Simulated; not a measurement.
Run report: MgO, band-structure calculation

- system: MgO (4 atoms in the cell)
- method: DFT, r2SCAN, plane waves, PAW, no spin polarisation

The structure was built on a prototype by a generator. The geometry comes from this level: r2SCAN (a point of a series of strains). It belongs to a series of runs on one base structure; here: uniaxial_x strain -2.0%. Figures and captions count atoms from 1; the log counts them from 0 in places.

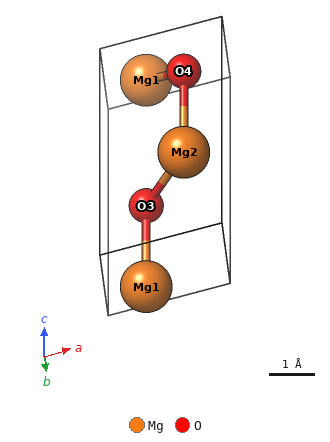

The structure (ball-and-stick view of the cell of the calculation, seen at an oblique angle; atoms are numbered from 1 in the order of the input).

Results in brief:

| quantity | value |
| --- | --- |
| outcome | converged |
| space group (tolerance 0.01 Å) | Cmc2₁ (36) |
| electrons treated | 32 |
| free energy | −4996.2013 eV |
| Fermi energy | 4.739 eV |
| gap on the k-point mesh | 4.38 eV |
| pressure | 2.84 GPa |
| largest force (length of the vector) | 0.002 eV/Å |
| hardware | 2 threads of Arm Neoverse N1, 16 GiB of memory available, shared host |
| wall time | 36 s (CPU time 72 s) |
| peak memory | 0.55 GiB |

Input:
```yaml
crystal:
  lattice:
    - [3.222452843, 1.0e-10, 0.0]
    - [-1.6112264216, 2.8476796169, 0.0]
    - [0.0, 0.0, 5.0343664111]
  atoms:
    - { symbol: Mg, position: [0.3346460202, 0.6692920404, -0.0086419941] }
    - { symbol: Mg, position: [0.6653539798, 0.3307079596, 0.4913580059] }
    - { symbol: O, position: [0.334996031, 0.669992062, 0.3836419941] }
    - { symbol: O, position: [0.665003969, 0.330007938, 0.8836419941] }
kpoints:
  mp_grid: { grid: [12, 12, 6] }
  band_path:
    path:
      - [0.0, 0.0, 0.0]
      - [0.5, 0.0, 0.0]
      - [0.3333333333, 0.3333333333, 0.0]
      - [0.0, 0.0, 0.5]
      - [0.5, 0.0, 0.5]
      - [0.3333333333, 0.3333333333, 0.5]
    npoints: 1
hamiltonian:
  xc: r2scan
scf:
  occupations: { method: fixed }
  n_extra_bands: 5
output:
  forces: true
  stress: true
  eigenvalues: true
  write_density: true
  write_potential: true
  elf: true
  volumetric_format: npy
```

Launch command:
```bash
dft run input.yaml --threads 2 --pin off --max-ram 2211MiB --backend cpu --events-out ev --progress --plain --runs-dir out
```

Output:
```
scf.n_extra_bands = 5 over 16 filled bands (N_el = 32.0): the run solves 21 bands
Engine: dft, aarch64-unknown-linux-gnu
Pseudopotentials: kind: paw
Pseudopotential: Mg, paw, valence charge 10, recommended cutoff 500 eV (meta_gga), Mg.paw
Pseudopotential: O, paw, valence charge 6, recommended cutoff 500 eV (meta_gga), O.paw
Functional definition: r2SCAN
  parameter k0 = 0.174
  parameter k1 = 0.065
  parameter a1 = 4.9479
  exchange = r2scan_x(k0 = k0, k1 = k1, a1 = a1)
  correlation = r2scan_c
Crystal: 4 atoms, lattice volume = 46.198 Å³
Basis set: ecut = 500 eV, 1145 PW (Γ), exchange–correlation on 96×96×160 points (64 copies of the dense FFT grid, shifted against one another)
Bands: 21, of which v1, the nominal top of the filled ones, is band 16 counted from 1 (15 counted from 0)
Symmetry: 4 space group operations
Space group: Cmc21 (ITA 36), of the structure as read, at distance tolerance 3.6e-5 Å
k-points: 172 of 864 (time reversal used)
Non-local potential: Mg, projectors of the file, l = 0: 3, l = 1: 2, l = 2: 1
Non-local potential: O, projectors of the file, l = 0: 2, l = 1: 2, l = 2: 1
PAW form: soft (Blöchl's): semilocal exchange-correlation on the pseudo side does not see the compensation charge
PAW frozen core: Mg, regenerated for the run's functional (the file was generated under x = pbe(κ = 0.804, μ = 0.2195149727645171), c = pbe(β = 0.06672455060314922))
PAW frozen core: O, regenerated for the run's functional (the file was generated under x = pbe(κ = 0.804, μ = 0.2195149727645171), c = pbe(β = 0.06672455060314922))
PAW one-centre angular grid: Mg, 302 points (default); XC on 224 Gauss nodes
PAW one-centre angular grid: O, 302 points (default); XC on 160 Gauss nodes
Initial density: superposition of atomic densities (neutral atoms: chi_scale 0, normalization atom), corrected by the library's trained network
Initial wavefunctions: pseudopotential atomic-orbital guess
Functional: x = r2scan, c = r2scan; τ floored in thin density (d = 2e-4 eV/Å³)
SCF iter   1: F=—  HF=-4996.097020 eV  |F-HF|=—  |Δ(HF+E_count)|=         —  Δρ=8.50e-3  dr2=1.71e-2  dr2_τ=1.40e-1  ethr=1.77e-3  ⟨swp⟩=4.8  Hψ=15243  notcnv=0  defer=516
preconditioner: auto → Resta (q_TF=auto, 2.566 Å⁻¹)  ε∞=2.8  [insulator: Δε(μ)=4.422 eV  Ē_g=16.432 eV  n_scr=22 (ndim 8)  ℏωp=21.9 eV  f_vac=0.030  ε∞_Penn≈2.8]
SCF iter   2: F=—  HF=-4996.201332 eV  |F-HF|=—  |Δ(HF+E_count)|=   1.04e-1  Δρ=4.28e-3  dr2=4.45e-3  dr2_τ=3.33e-4  ethr=5.33e-5  ⟨swp⟩=3.0  Hψ=8432  notcnv=0  defer=516
SCF iter   3: F=—  HF=-4996.201311 eV  |F-HF|=—  |Δ(HF+E_count)|=   2.04e-5  Δρ=1.15e-3  dr2=2.54e-4  dr2_τ=2.85e-5  ethr=1.39e-5  ⟨swp⟩=3.0  Hψ=6536  notcnv=0  defer=516
SCF iter   4: F=—  HF=-4996.201344 eV  |F-HF|=—  |Δ(HF+E_count)|=   3.28e-5  Δρ=3.08e-4  dr2=4.67e-5  dr2_τ=5.54e-6  ethr=7.94e-7  ⟨swp⟩=2.0  Hψ=4803  notcnv=0  defer=516
SCF iter   5: F=—  HF=-4996.201333 eV  |F-HF|=—  |Δ(HF+E_count)|=   1.12e-5  Δρ=8.55e-5  dr2=2.20e-6  dr2_τ=2.98e-7  ethr=1.46e-7  ⟨swp⟩=2.0  Hψ=4753  notcnv=0  defer=172
SCF iter   6: F=—  HF=-4996.201334 eV  |F-HF|=—  |Δ(HF+E_count)|=   1.38e-6  Δρ=2.08e-5  dr2=1.14e-7  dr2_τ=1.02e-8  ethr=6.87e-9  ⟨swp⟩=3.0  Hψ=5973  notcnv=0  defer=174
SCF iter   7: F=-4996.201334 eV  HF=-4996.201334 eV  |F-HF|=1.26e-9  |Δ(HF+E_count)|=   3.10e-8  Δρ=4.97e-6  dr2=1.07e-8  dr2_τ=3.78e-10  ethr=3.13e-10  ⟨swp⟩=12.3  Hψ=22854  notcnv=0
SCF 1 converged in 7 iterations: F = -4996.201334 eV  dr2 = 1.07e-8
  greatest PAW one-centre occupation: 1.000 electrons in one spin orbital (limit 2), on the Mg atom at site 1 (counted from 0), in its partial waves of l = 0
NSCF: frozen V_eff on 6 k-points
SCF converged after 7 iterations
Free energy (F): -4996.201334 eV
Harris-Foulkes:  -4996.201334 eV  (|F-HF|=1.26e-9)
Internal energy: -4996.201334 eV  (E = F + TS)
E sigma→0 (E₀):  -4996.201334 eV
Fermi energy:    4.739454 eV
--- Per-component energies (eV) ---
  E_band       = -699.917933
  E_kinetic    = 511.172440
  E_local      = -3712.111388  (includes V_loc(G=0)·N_el)
  E_nonlocal   = 285.641904
  E_hartree    = 1324.986456
  E_xc         = -205.306392
  E_vxc        = -296.785139  (∫ρ·V_xc dr)
  E_paw        = -911.246832  (= ΣΔE_a)
  E_vpaw       = -157.376338  (= ΣTr[D̂ρ^β])
  E_aug_tail   = 0.002015  (compensation charges beyond the density's cutoff)
  E_vtau       = 19.564981  (kinetic-family band-sum trace: ∫τ·v_τ [+ j·A + Jᵃ·Aᵃ] dr)
  E_ewald      = -2289.223239
  E_core_change = -0.116298  (= ΣΔE_core)
  E_smearing   = -0.000000  (= −TS)
  E_closure    = -0.000000  (closes the sum)
  Σ components = -4996.201334   (vs F -4996.201334, Δ=0.00e0)
--- Forces (eV/Å), atoms counted from 1 ---
  atom   1  Mg     0.00000000    -0.00157675     0.00024448
  atom   2  Mg    -0.00000000     0.00157675     0.00024448
  atom   3  O     -0.00000000     0.00210003    -0.00039032
  atom   4  O      0.00000000    -0.00210003    -0.00039032
  max |Σ_I F_I| component: 2.92e-4 eV/Å
--- Stress (GPa, compression-positive) ---
        4.271384       0.000000       0.000000
        0.000000       2.200714      -0.000000
        0.000000      -0.000000       2.047586
  P = ⅓ Tr σ = 2.8399 GPa (28.399 kbar)
--- Band table (eV; the first three rows and the last of 172) ---
  k-point 0: bands = ["-69.4646", "-69.4603", "-34.6249", "-34.5724", "-34.5694", "-34.5630", "-34.5609", "-34.5542", "-12.4449", "-11.6462", "1.4728", "4.0579", "4.1643", "4.3670", "4.4460", "4.7395", "9.1150", "14.3820", "16.0496", "20.0525", "20.5157"]
  k-point 1: bands = ["-69.4643", "-69.4606", "-34.6215", "-34.5759", "-34.5688", "-34.5624", "-34.5615", "-34.5548", "-12.3945", "-11.7030", "1.6280", "4.0777", "4.1824", "4.3454", "4.3786", "4.4264", "9.5308", "13.8135", "16.6334", "20.0827", "20.5325"]
  k-point 2: bands = ["-69.4636", "-69.4614", "-34.6119", "-34.5856", "-34.5673", "-34.5630", "-34.5608", "-34.5564", "-12.2544", "-11.8556", "2.0762", "3.5948", "4.1327", "4.2325", "4.2872", "4.3733", "10.4865", "12.7744", "17.7502", "20.2429", "20.4865"]
  k-point 171: bands = ["-69.4606", "-69.4606", "-34.6111", "-34.6111", "-34.5806", "-34.5806", "-34.5691", "-34.5691", "-11.6218", "-11.6218", "2.0155", "2.0155", "3.1775", "3.1775", "4.2992", "4.2992", "13.5657", "13.5657", "16.4019", "16.4019", "19.3171"]
```

File bands.tsv:
```
# k_distance	band_0	band_1	band_2	band_3	band_4	band_5	band_6	band_7	band_8	band_9	band_10	band_11	band_12	band_13	band_14	band_15	band_16	band_17	band_18	band_19	band_20
# fermi_ev = 4.739454
# lock_threshold_ev = 1e-6
# [0, 0, 0] at k_distance = 0.000000
# [0.5, 0, 0] at k_distance = 1.120140
# [0.3333333333, 0.3333333333, 0] at k_distance = 1.760354
# [0, 0, 0.5] at k_distance = 3.184751
# [0.5, 0, 0.5] at k_distance = 4.304891
# [0.3333333333, 0.3333333333, 0.5] at k_distance = 4.945104
# levels_relative_to = fermi_ev
# free_energy_ev = -4996.201334
# largest_residual_norms_ev = 3.013e-4 3.593e-4 3.117e-4 3.488e-4 3.615e-4 3.559e-4 3.428e-4 3.631e-4 2.983e-3 3.125e-3 8.741e-4 1.894e-3 1.485e-3 2.041e-3 1.517e-3 1.690e-3 1.124e-3 1.476e-3 7.637e-4 9.089e-4 2.873e-3
0.000000	-74.204092	-74.199781	-39.364387	-39.311828	-39.308839	-39.302415	-39.300390	-39.293651	-17.184403	-16.385636	-3.266701	-0.681588	-0.575167	-0.372463	-0.293495	0.000000	4.375576	9.642551	11.310177	15.313076	15.776219
1.120140	-74.200731	-74.199329	-39.348667	-39.336200	-39.335561	-39.323845	-39.312979	-39.300622	-16.490205	-16.245237	-3.041014	-2.162458	-1.682055	-1.211206	-0.755911	-0.468736	8.752081	8.912533	10.339564	11.923258	14.222346
1.760354	-74.199879	-74.199850	-39.338594	-39.337957	-39.329124	-39.326255	-39.323354	-39.310602	-16.324175	-16.321333	-2.687001	-1.872050	-1.846147	-1.299136	-1.148073	-1.134225	9.126849	9.293544	11.334538	11.345574	14.408563
3.184751	-74.201942	-74.201942	-39.338271	-39.338271	-39.304613	-39.304613	-39.298081	-39.298081	-16.797580	-16.797580	-1.975144	-1.975144	-0.530354	-0.530354	-0.437231	-0.437231	6.885838	6.885838	14.344944	14.344944	15.898107
4.304891	-74.200026	-74.200026	-39.352999	-39.352999	-39.319482	-39.319482	-39.306557	-39.306557	-16.359366	-16.359366	-3.059053	-3.059053	-0.861754	-0.861754	-0.692359	-0.692359	8.290022	8.290022	12.032896	12.032896	14.995546
4.945104	-74.199861	-74.199861	-39.350123	-39.350123	-39.320606	-39.320606	-39.312304	-39.312304	-16.312429	-16.312429	-2.523455	-2.523455	-2.064109	-2.064109	-0.354221	-0.354221	9.394166	9.394166	11.023430	11.023430	14.328977
```

File rho_z.tsv:
```
# z_ang	rho[e/angstrom^3]
# format = dft-planar-average/11
# lattice	3.222452843	0.000000000	0.000000000
# lattice	-1.611226422	2.847679617	0.000000000
# lattice	0.000000000	0.000000000	5.034366411
# sites	4
# site	12	-0.000000000	1.905929301	-0.043506965
# site	12	1.611226421	0.941750316	2.473676241
# site	8	-0.000000000	1.907922738	1.931394369
# site	8	1.611226421	0.939756879	4.448577575
0.000000	1.653617e0
0.125859	1.306788e0
0.251718	8.322197e-1
0.377577	4.294909e-1
0.503437	1.987803e-1
0.629296	1.100930e-1
0.755155	9.021122e-2
0.881014	9.654258e-2
1.006873	1.190899e-1
1.132732	1.592620e-1
1.258592	2.224448e-1
1.384451	3.189249e-1
1.510310	4.552153e-1
1.636169	6.135597e-1
1.762028	7.596566e-1
1.887887	8.866040e-1
2.013747	1.042219e0
2.139606	1.276872e0
2.265465	1.553263e0
2.391324	1.728580e0
2.517183	1.653617e0
2.643042	1.306788e0
2.768902	8.322197e-1
2.894761	4.294909e-1
3.020620	1.987803e-1
3.146479	1.100930e-1
3.272338	9.021122e-2
3.398197	9.654258e-2
3.524056	1.190899e-1
3.649916	1.592620e-1
3.775775	2.224448e-1
3.901634	3.189249e-1
4.027493	4.552153e-1
4.153352	6.135597e-1
4.279211	7.596566e-1
4.405071	8.866040e-1
4.530930	1.042219e0
4.656789	1.276872e0
4.782648	1.553263e0
4.908507	1.728580e0
```

File v_z.tsv:
```
# z_ang	v_es[eV]	v_tot[eV]
# format = dft-planar-average/11
# xc	r2scan
# density_cutoff_ev	2000
# datasets	Mg=:simpson_from_first_knot:soft:shift=0	O=:simpson_from_first_knot:soft:shift=0
# lattice	3.222452843	0.000000000	0.000000000
# lattice	-1.611226422	2.847679617	0.000000000
# lattice	0.000000000	0.000000000	5.034366411
# sites	4
# site	12	-0.000000000	1.905929301	-0.043506965
# site	12	1.611226421	0.941750316	2.473676241
# site	8	-0.000000000	1.907922738	1.931394369
# site	8	1.611226421	0.939756879	4.448577575
0.000000	-3.750353e0	-1.521501e1
0.125859	-1.895243e0	-1.246721e1
0.251718	5.849485e-2	-9.522032e0
0.377577	2.265888e0	-6.176096e0
0.503437	4.398809e0	-3.030919e0
0.629296	6.108771e0	-7.761161e-1
0.755155	7.316183e0	5.760419e-1
0.881014	8.153298e0	1.495442e0
1.006873	8.705191e0	1.527855e0
1.132732	8.990510e0	9.859081e-1
1.258592	8.631053e0	-1.799637e-1
1.384451	7.217911e0	-2.523802e0
1.510310	5.321277e0	-5.276361e0
1.636169	3.325379e0	-8.029591e0
1.762028	1.264722e0	-1.060731e1
1.887887	-7.994816e-1	-1.316825e1
2.013747	-2.731236e0	-1.554570e1
2.139606	-4.269911e0	-1.732775e1
2.265465	-5.105486e0	-1.796961e1
2.391324	-4.984318e0	-1.725142e1
2.517183	-3.750353e0	-1.521501e1
2.643042	-1.895243e0	-1.246721e1
2.768902	5.849485e-2	-9.522032e0
2.894761	2.265888e0	-6.176096e0
3.020620	4.398809e0	-3.030919e0
3.146479	6.108771e0	-7.761161e-1
3.272338	7.316183e0	5.760419e-1
3.398197	8.153298e0	1.495442e0
3.524056	8.705191e0	1.527855e0
3.649916	8.990510e0	9.859081e-1
3.775775	8.631053e0	-1.799637e-1
3.901634	7.217911e0	-2.523802e0
4.027493	5.321277e0	-5.276361e0
4.153352	3.325379e0	-8.029591e0
4.279211	1.264722e0	-1.060731e1
4.405071	-7.994816e-1	-1.316825e1
4.530930	-2.731236e0	-1.554570e1
4.656789	-4.269911e0	-1.732775e1
4.782648	-5.105486e0	-1.796961e1
4.908507	-4.984318e0	-1.725142e1
```

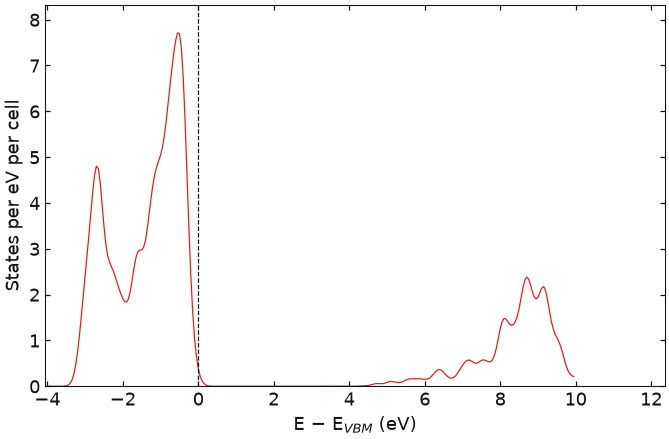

Density of states (the curve is built from the levels of the k mesh with Gaussians 0.3 eV wide, which also blur the band edges), with energies from the valence-band top. There is a gap of 4.38 eV on the k-point mesh. Small ripples come from the finite k-point mesh.

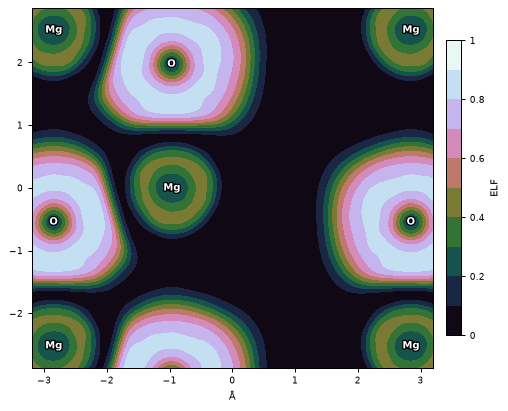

ELF on the (100) plane of the conventional cell. Atoms in the plane: Mg and O. Mg–O (1.97 Å): the ELF is about 0.35 at the midpoint. The plotted fields are those of the smooth pseudo-waves, so they aren't physical inside the PAW spheres.
